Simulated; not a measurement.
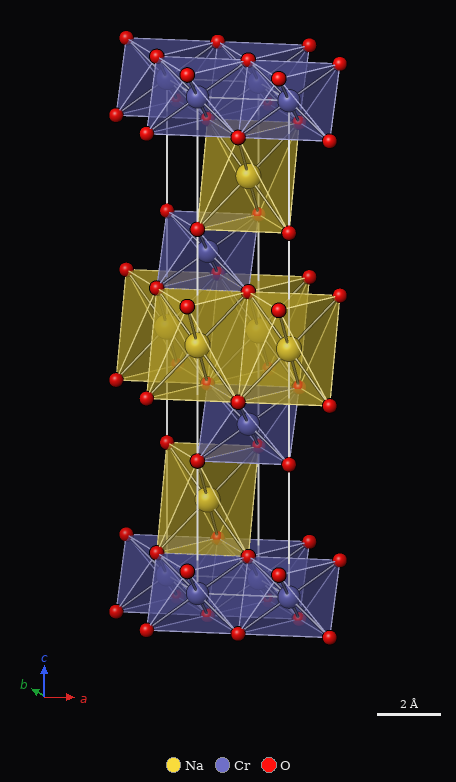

The input geometry (polyhedral view of the cell 3 times as large as that of the calculation, set on its symmetry axes, seen slightly off an axis; polyhedra are completed across the faces of the cell). An atom can appear more than once, as a periodic image.

# NaCrO₂: single-point calculation (part 1 of 3)

System: NaCrO₂ (R-3m, 4 atoms in the cell).
Method: DFT PBE+U, spin-orbit coupling, plane waves, PAW, Ueff = 2 eV on Cr atom 2 d.

The structure was built on a prototype by a generator; it need not be a known phase. It belongs to a series of runs on one base structure; here: random orbitals: harmonics, high filling.

### Input
```yaml
crystal:
  lattice:
    - [1.49905873, 0.86548196, 5.44215524]
    - [-1.49905873, 0.86548196, 5.44215524]
    - [0.0, -1.73096393, 5.44215524]
  atoms:
    - { symbol: Na, position: [0.5, 0.5, 0.5] }
    - { symbol: Cr, position: [0.0, 0.0, 0.0], spin: 3.0, spin_axis: [0.0, 0.0, 1.0] }
    - { symbol: O, position: [0.2667, 0.2667, 0.2667] }
    - { symbol: O, position: [0.7333, 0.7333, 0.7333] }
basis:
  ecutwfc: 420
  ecutrho_ratio: 4
kpoints:
  mp_grid: { grid: [7, 7, 7] }
hamiltonian:
  xc: pbe
  hubbard:
    sites:
      - { site: 1, l: d, u_eff: 2.0, starting_ns: [{ occupation_matrix: s1 }] }
    double_counting: amf
    occupation_matrices:
      s1:
        spinor_matrix:
          - [[0.02, 0.0], [0.0, 0.0], [0.0, 0.0], [0.0, 0.0], [0.0, 0.0], [0.0, 0.0], [0.0, 0.0], [0.0, 0.0], [0.0, 0.0], [0.0, 0.0]]
          - [[0.0, 0.0], [0.97, 0.0], [0.0, 0.0], [0.0, 0.0], [0.0, 0.0], [0.0, 0.0], [0.0, 0.0], [0.0, 0.0], [0.0, 0.0], [0.0, 0.0]]
          - [[0.0, 0.0], [0.0, 0.0], [0.97, 0.0], [0.0, 0.0], [0.0, 0.0], [0.0, 0.0], [0.0, 0.0], [0.0, 0.0], [0.0, 0.0], [0.0, 0.0]]
          - [[0.0, 0.0], [0.0, 0.0], [0.0, 0.0], [0.97, 0.0], [0.0, 0.0], [0.0, 0.0], [0.0, 0.0], [0.0, 0.0], [0.0, 0.0], [0.0, 0.0]]
          - [[0.0, 0.0], [0.0, 0.0], [0.0, 0.0], [0.0, 0.0], [0.02, 0.0], [0.0, 0.0], [0.0, 0.0], [0.0, 0.0], [0.0, 0.0], [0.0, 0.0]]
          - [[0.0, 0.0], [0.0, 0.0], [0.0, 0.0], [0.0, 0.0], [0.0, 0.0], [0.02, 0.0], [0.0, 0.0], [0.0, 0.0], [0.0, 0.0], [0.0, 0.0]]
          - [[0.0, 0.0], [0.0, 0.0], [0.0, 0.0], [0.0, 0.0], [0.0, 0.0], [0.0, 0.0], [0.02, 0.0], [0.0, 0.0], [0.0, 0.0], [0.0, 0.0]]
          - [[0.0, 0.0], [0.0, 0.0], [0.0, 0.0], [0.0, 0.0], [0.0, 0.0], [0.0, 0.0], [0.0, 0.0], [0.02, 0.0], [0.0, 0.0], [0.0, 0.0]]
          - [[0.0, 0.0], [0.0, 0.0], [0.0, 0.0], [0.0, 0.0], [0.0, 0.0], [0.0, 0.0], [0.0, 0.0], [0.0, 0.0], [0.02, 0.0], [0.0, 0.0]]
          - [[0.0, 0.0], [0.0, 0.0], [0.0, 0.0], [0.0, 0.0], [0.0, 0.0], [0.0, 0.0], [0.0, 0.0], [0.0, 0.0], [0.0, 0.0], [0.02, 0.0]]
    ns_hold: { iters: 12 }
scf:
  occupations: { method: gaussian, width: 0.05 }
  lower_state_search: "off"
  max_iter: 150
output:
  forces: true
  stress: true
  eigenvalues: true
  populations: true
  hubbard: { sites: [{ site: 1, l: d }] }
  write_density: true
  write_potential: true
  elf: true
  volumetric_format: npy
magnetization:
  noncollinear: true
  spin_orbit: true
```

Machine: 4 threads of Arm Neoverse N1, 16 GiB of memory available, shared host.

Launch command:
```bash
dft run input.yaml --threads 4 --pin off --max-ram 6144MiB --backend cpu --events-out ev --progress --plain --runs-dir out
```

### The program's output
```
Warning: crystal.symmetry: narrowed to the stabiliser of the occupation matrices — unitary ops 6 → 2, anti-unitary 6 → 2; lowered by the specified shell (site 1, l: d); largest admitted image defect 8.9e-16, smallest excluded 7.1e-1 — at a splitting's scale: the group the occupation matrices' own texture admits
Warning: output.stress: scf.convergence.dr2_threshold = 1e-7 eV (the SCF's general default) is looser than the 4e-10 eV advised for a printed stress (1e-10 eV for each atom of the cell: 4). What an SCF threshold leaves in a stress goes as its square root, and in the free energy as the threshold itself, and one threshold admits the most on a small cell: of the crystals measured, under no hybrid functional and no lock of the moments, on runs that ended without the residual-converged pass, on stresses that held no estimate of that error, the worst erred by over 100 MPa in a component at 1e-7 eV an atom and by under 5 at 1e-10. Set scf.convergence.dr2_threshold to 4e-10 eV or tighter. The threshold is an SCF's pass mark: one that does not reach it within its budget of iterations ends unconverged, or closes short of it on a stop that the run arms, and scf.convergence.dr2_threshold's page says what that costs each kind of run
basis.fft_grid_basis auto: the FFT boxes are laid along the combinations [[1, -1, 0], [0, 1, 0], [0, -1, 1]] of the cell's own vectors, 2.998, 5.711 and 2.998 Å long. The dense box has 24×40×24 points. Along the cell's own vectors, as sized, it would have 40×40×40, 2.78 times as many. Of the 6 symmetry operations that the crystal satisfies within crystal.symmetry.tolerance (time reversal apart; of a slab, those that keep its plane) the dense box along the cell's own vectors carries 6, and the one as laid loses 4 of those. basis.fft_grid_basis: typed keeps the cell's own vectors: state it where this run's energies or levels are differenced outside the engine with another run's, or held beside a run that keeps those vectors. Those combinations have planes normal to reciprocal vector 3, as the cell's own vectors have. Each planar average written beside output.write_density, output.write_potential has a row for each plane of the box: 24. The volumetric files lie along those combinations, not along the cell's own vectors: a cube or XSF file states them, and fields.json those of NumPy files.
Na: projections on atomic orbitals take those of the free atom [He] 2s2 2p6 3s1, of charge +0.00 (hamiltonian.pseudopotentials.projection_atoms); the dataset's partial waves leave at most 1.9e-11 of an orbital's norm unspanned inside its sphere
Cr: projections on atomic orbitals take those of the free atom [Ne] 3s2 3p6 3d5 4s1, of charge +0.00 (hamiltonian.pseudopotentials.projection_atoms); the dataset's partial waves leave at most 4.0e-10 of an orbital's norm unspanned inside its sphere
O: projections on atomic orbitals take those of the free atom [He] 2s2 2p4, of charge +0.00 (hamiltonian.pseudopotentials.projection_atoms); the dataset's partial waves leave at most 1.5e-11 of an orbital's norm unspanned inside its sphere
Engine: dft, aarch64-unknown-linux-gnu
Pseudopotentials: kind: paw_fr
Pseudopotential: Na, paw_fr, valence charge 9, recommended cutoff 420 eV (normal), Na.paw#standard-fr
Pseudopotential: Cr, paw_fr, valence charge 14, recommended cutoff 420 eV (normal), Cr.paw#standard-fr
Pseudopotential: O, paw_fr, valence charge 6, recommended cutoff 420 eV (normal), O.paw#standard-fr
Functional definition: PBE
  parameter kappa = 0.804
  parameter beta = 0.06672455060314922
  exchange = pbe_x(kappa = kappa, mu = beta*pi^2/3)
  correlation = pbe_c(beta = beta)
Crystal: 4 atoms, lattice volume = 42.364 Å³
Basis set: ecut = 420 eV, 799 PW (Γ), FFT grids on a1−a2, a2, −a2+a3, exchange–correlation on 48×80×48 points (8 copies of the dense FFT grid, shifted against one another)
Bands: 44, of which v1, the nominal top of the filled ones, is band 35 counted from 1 (34 counted from 0)
Symmetry: 2 space group operations + 2 with time reversal
k-points: 100 of 343 (time reversal used)
Projection manifold: j_resolved (fully-relativistic pseudo-atomic orbitals)
Non-local potential: Na, projectors of the file, l = 0: 3, l = 1: 4, l = 2: 2
Non-local potential: Cr, projectors of the file, l = 0: 3, l = 1: 4, l = 2: 6, l = 3: 2
Non-local potential: O, projectors of the file, l = 0: 2, l = 1: 4, l = 2: 2
PAW form: soft (Blöchl's): semilocal exchange-correlation on the pseudo side does not see the compensation charge
PAW one-centre angular grid: Na, 110 points (default); XC on 185 of its mesh's 2595 points in the sphere
PAW one-centre angular grid: Cr, 590 points (default); XC on 64 Gauss nodes
PAW one-centre angular grid: O, 110 points (default); XC on 64 Gauss nodes
Initial density: superposition of atomic densities (chi_scale 0.1, normalization cell, long waves kept (reshape's long-wave potential 0.13 eV rms))
Starting moments: Σ|m| = 3 μB on 1 of 4 sites
Initial wavefunctions: pseudopotential atomic-orbital guess
Functional: x = pbe(κ = 0.804, μ = 0.2195149727645171), c = pbe(β = 0.06672455060314922)
```

Timing: the run behind this (4 atoms in its input) took 90 s on 4 threads of Arm Neoverse N1. The machine was shared, and the program was a development build.
